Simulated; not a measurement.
**What a change does: single-point calculation on SnGe**

System: SnGe (2 atoms in the cell).
Method of run 1: DFT PBE, scalar-relativistic, plane waves, PAW, no spin polarisation.

Text and figures count atoms from 1; the logs count them from 0 in places.

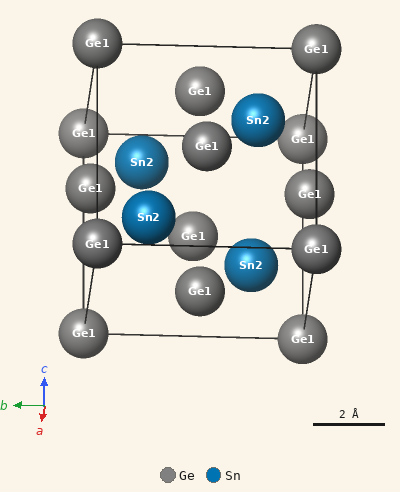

Figure 1. The structure (spheres-only view of the cell 4 times as large as that of the calculation, set on its symmetry axes, seen at an oblique angle; atoms are numbered from 1 in the order of the input).

Input file, run 1:
```yaml
crystal:
  lattice:
    - [0.0, 3.1218, 3.1218]
    - [3.1218, 0.0, 3.1218]
    - [3.1218, 3.1218, 0.0]
  atoms:
    - { symbol: Ge, position: [0.0, 0.0, 0.0] }
    - { symbol: Sn, position: [0.25, 0.25, 0.25] }
basis:
  ecutwfc: 420
kpoints:
  mp_grid: { grid: [12, 12, 12] }
hamiltonian:
  xc: pbe
scf:
  occupations: { method: fermi_dirac, width: 0.15 }
output:
  forces: true
  stress: true
  eigenvalues: true
  write_density: true
  write_potential: true
  elf: true
  volumetric_format: npy
```

Command:
```bash
dft run input.yaml --threads 1 --pin off --max-ram 1228MiB --backend cpu --events-out ev --progress --plain --runs-dir out
```

Hardware: 1 thread of Arm Neoverse N1, 98 GiB of memory available, shared host.

Output, shortened to warnings, some set-up lines, iterations and results (run 1):
```
Basis set: ecut = 420 eV, 1243 PW (Γ), exchange–correlation on 60×60×60 points (8 copies of the dense FFT grid, shifted against one another)
Symmetry: 24 space group operations
k-points: 72 of 1728 (time reversal used)
Initial density: superposition of atomic densities (neutral atoms: chi_scale 0, normalization atom), corrected by the library's trained network
[...]
SCF iter   1: F=—  HF=-10319.144502 eV  |F-HF|=—  |Δ(HF+E_count)|=         —  Δρ=1.08e-3  dr2=1.23e-3  ethr=1.77e-3  ⟨swp⟩=5.4  Hψ=6299  notcnv=0
SCF iter   2: F=—  HF=-10319.143855 eV  |F-HF|=—  |Δ(HF+E_count)|=   6.47e-4  Δρ=8.86e-4  dr2=8.65e-4  ethr=4.39e-6  ⟨swp⟩=2.0  Hψ=2682  notcnv=0
SCF iter   3: F=—  HF=-10319.143945 eV  |F-HF|=—  |Δ(HF+E_count)|=   8.92e-5  Δρ=4.87e-4  dr2=3.72e-4  ethr=3.09e-6  ⟨swp⟩=2.0  Hψ=1774  notcnv=0
SCF iter   4: F=—  HF=-10319.144125 eV  |F-HF|=—  |Δ(HF+E_count)|=   1.81e-4  Δρ=3.75e-4  dr2=5.68e-5  ethr=1.33e-6  ⟨swp⟩=2.0  Hψ=1939  notcnv=0
SCF iter   5: F=—  HF=-10319.144132 eV  |F-HF|=—  |Δ(HF+E_count)|=   6.82e-6  Δρ=2.04e-4  dr2=1.45e-5  ethr=2.03e-7  ⟨swp⟩=2.0  Hψ=1880  notcnv=0
SCF iter   6: F=—  HF=-10319.144138 eV  |F-HF|=—  |Δ(HF+E_count)|=   6.18e-6  Δρ=2.19e-5  dr2=4.32e-7  ethr=5.19e-8  ⟨swp⟩=2.0  Hψ=2345  notcnv=0
SCF iter   7: F=-10319.144139 eV  HF=-10319.144139 eV  |F-HF|=6.02e-8  |Δ(HF+E_count)|=   1.13e-6  Δρ=8.27e-6  dr2=2.32e-8  ethr=3.57e-10  ⟨swp⟩=10.9  Hψ=9756  notcnv=0
SCF 1 converged in 7 iterations: F = -10319.144139 eV  dr2 = 2.32e-8
SCF converged after 7 iterations
Free energy (F): -10319.144139 eV
Harris-Foulkes:  -10319.144139 eV  (|F-HF|=6.02e-8)
Internal energy: -10319.129592 eV  (E = F + TS)
E sigma→0 (E₀):  -10319.136866 eV
Entropy (-TS):   -0.014547 eV (-7.274 meV/atom)
Fermi energy:    7.262481 eV
--- Per-component energies (eV) ---
  E_band       = -295.394417
  E_kinetic    = 296.925969
  E_local      = -3756.007463  (includes V_loc(G=0)·N_el)
  E_nonlocal   = 385.449891
  E_hartree    = 1803.246491
  E_xc         = -456.743589
  E_vxc        = -158.923554  (∫ρ·V_xc dr)
  E_paw        = -6156.975795  (= ΣΔE_a)
  E_vpaw       = -669.336206  (= ΣTr[D̂ρ^β])
  E_aug_tail   = 0.000290  (compensation charges beyond the density's cutoff)
  E_ewald      = -2435.025385
  E_smearing   = -0.014547  (= −TS)
  E_closure    = -0.000000  (closes the sum)
  Σ components = -10319.144139   (vs F -10319.144139, Δ=0.00e0)
--- Forces (eV/Å), atoms counted from 1 ---
  atom   1  Ge     0.00000000    -0.00000000    -0.00000000
  atom   2  Sn    -0.00000000    -0.00000000     0.00000000
  max |Σ_I F_I| component: 5.55e-17 eV/Å
--- Stress (GPa, compression-positive) ---
       -0.511001       0.000000      -0.000000
        0.000000      -0.511001       0.000000
       -0.000000       0.000000      -0.511001
  P = ⅓ Tr σ = -0.5110 GPa (-5.110 kbar)
```

The input of run 2 differs as follows (lines with − go, lines with + come):
```diff
-  occupations: { method: fermi_dirac, width: 0.15 }
+  occupations: { method: methfessel_paxton, width: 0.2 }
+  initial_density: { chi_scale: 0.0 }
-  write_density: true
-  write_potential: true
-  elf: true
-  volumetric_format: npy
```

Predict how the results change.

The energy of run 2 (smearing taken to zero) is 0.35 meV per atom lower, which comes mainly from the change of smearing; a solver setting shouldn't move a converged energy. The SCF takes 8 iterations against 7. The two runs start from different initial densities, which also moves the count.

Output, shortened to warnings, some set-up lines, iterations and results (run 2):
```
Basis set: ecut = 420 eV, 1243 PW (Γ), exchange–correlation on 60×60×60 points (8 copies of the dense FFT grid, shifted against one another)
Symmetry: 24 space group operations
k-points: 72 of 1728 (time reversal used)
Initial density: superposition of atomic densities (chi_scale 0, normalization cell)
[...]
SCF iter   1: F=—  HF=-10319.206333 eV  |F-HF|=—  |Δ(HF+E_count)|=         —  Δρ=2.57e-2  dr2=4.64e-1  ethr=3.10e-3  ⟨swp⟩=5.1  Hψ=6195  notcnv=0
SCF iter   2: F=—  HF=-10319.164657 eV  |F-HF|=—  |Δ(HF+E_count)|=   4.17e-2  S|Δr|=    0.00e0  Δρ=1.70e-2  dr2=2.18e-1  ethr=1.66e-3  ⟨swp⟩=1.0  Hψ=1872  notcnv=0
SCF iter   3: F=—  HF=-10319.131957 eV  |F-HF|=—  |Δ(HF+E_count)|=   3.27e-2  S|Δr|=    0.00e0  Δρ=3.08e-3  dr2=1.38e-2  ethr=7.78e-4  ⟨swp⟩=1.3  Hψ=1333  notcnv=0
SCF iter   4: F=—  HF=-10319.135272 eV  |F-HF|=—  |Δ(HF+E_count)|=   3.31e-3  S|Δr|=    0.00e0  Δρ=1.55e-3  dr2=3.23e-3  ethr=4.92e-5  ⟨swp⟩=2.0  Hψ=1517  notcnv=0
SCF iter   5: F=—  HF=-10319.137528 eV  |F-HF|=—  |Δ(HF+E_count)|=   2.26e-3  S|Δr|=    0.00e0  Δρ=5.81e-4  dr2=1.62e-4  ethr=1.15e-5  ⟨swp⟩=2.0  Hψ=2305  notcnv=0
SCF iter   6: F=—  HF=-10319.137621 eV  |F-HF|=—  |Δ(HF+E_count)|=   9.31e-5  S|Δr|=    0.00e0  Δρ=2.30e-4  dr2=3.79e-5  ethr=5.79e-7  ⟨swp⟩=2.0  Hψ=2308  notcnv=0
SCF iter   7: F=—  HF=-10319.137672 eV  |F-HF|=—  |Δ(HF+E_count)|=   5.11e-5  S|Δr|=    0.00e0  Δρ=7.41e-5  dr2=2.85e-6  ethr=1.35e-7  ⟨swp⟩=2.0  Hψ=2309  notcnv=0
SCF iter   8: F=-10319.137686 eV  HF=-10319.137685 eV  |F-HF|=4.20e-7  |Δ(HF+E_count)|=   1.27e-5  S|Δr|=    0.00e0  Δρ=1.27e-5  dr2=8.67e-8  ethr=3.57e-10  ⟨swp⟩=5.2  …
SCF 1 converged in 8 iterations: F = -10319.137686 eV  dr2 = 8.67e-8
SCF converged after 8 iterations
Stability not checked: this state was not tested for a lower state beside it, because cold or Methfessel-Paxton smearing, or corrected tetrahedra, fill the levels in a way that the test cannot read (fill_not_monotonic; see scf.lower_state_search)
Free energy (F): -10319.137686 eV
Harris-Foulkes:  -10319.137685 eV  (|F-HF|=4.20e-7)
Internal energy: -10319.137229 eV  (E = F + TS)
E sigma→0 (E₀):  -10319.137571 eV
Entropy (-TS):   -0.000456 eV (-0.228 meV/atom)
Fermi energy:    7.201407 eV
--- Per-component energies (eV) ---
  E_band       = -295.378625
  E_kinetic    = 296.920822
  E_local      = -3756.065446  (includes V_loc(G=0)·N_el)
  E_nonlocal   = 385.480600
  E_hartree    = 1803.318892
  E_xc         = -456.725694
  E_vxc        = -158.905162  (∫ρ·V_xc dr)
  E_paw        = -6157.041307  (= ΣΔE_a)
  E_vpaw       = -669.449878  (= ΣTr[D̂ρ^β])
  E_aug_tail   = 0.000290  (compensation charges beyond the density's cutoff)
  E_ewald      = -2435.025385
  E_smearing   = -0.000456  (= −TS)
  E_closure    = -0.000000  (closes the sum)
  Σ components = -10319.137686   (vs F -10319.137686, Δ=0.00e0)
--- Forces (eV/Å), atoms counted from 1 ---
  atom   1  Ge     0.00000000     0.00000000     0.00000000
  atom   2  Sn    -0.00000000     0.00000000    -0.00000000
  max |Σ_I F_I| component: 9.25e-17 eV/Å
--- Stress (GPa, compression-positive) ---
       -0.574892      -0.000000      -0.000000
       -0.000000      -0.574892       0.000000
       -0.000000       0.000000      -0.574892
  P = ⅓ Tr σ = -0.5749 GPa (-5.749 kbar)
```

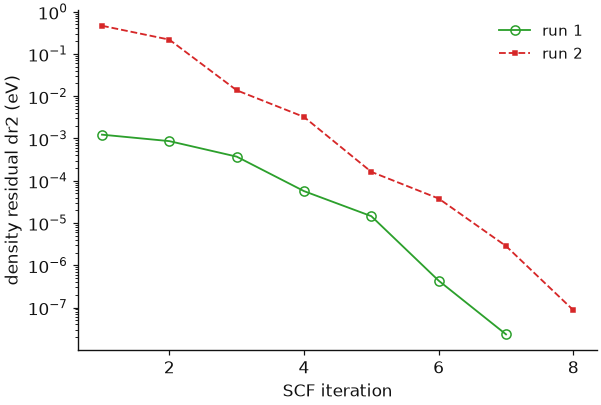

Figure 2. Convergence of the two runs: density residual dr2 against the SCF iteration. Run 1 takes 7 iterations in all, and run 2 takes 8.

The two runs side by side:

```csv
quantity,run 1,run 2
outcome,converged,converged
free energy per atom (eV),−5159.5721,−5159.5688
"energy per atom, smearing taken to zero (eV)",−5159.5684,−5159.5688
gap on the mesh (eV),0.00,0.00
pressure (GPa),−0.51,−0.57
largest force (eV/Å),0.000,0.000
SCF iterations,7,8
irreducible k-points,72,72
plane waves at Γ,1243,1243
wall time (shared host),20 s,15 s
```

For both runs: Results are sensitive to the k-point mesh. For run 2: These settings are looser than, or depart from, a standard set-up, so the numbers are not reference values for this system.
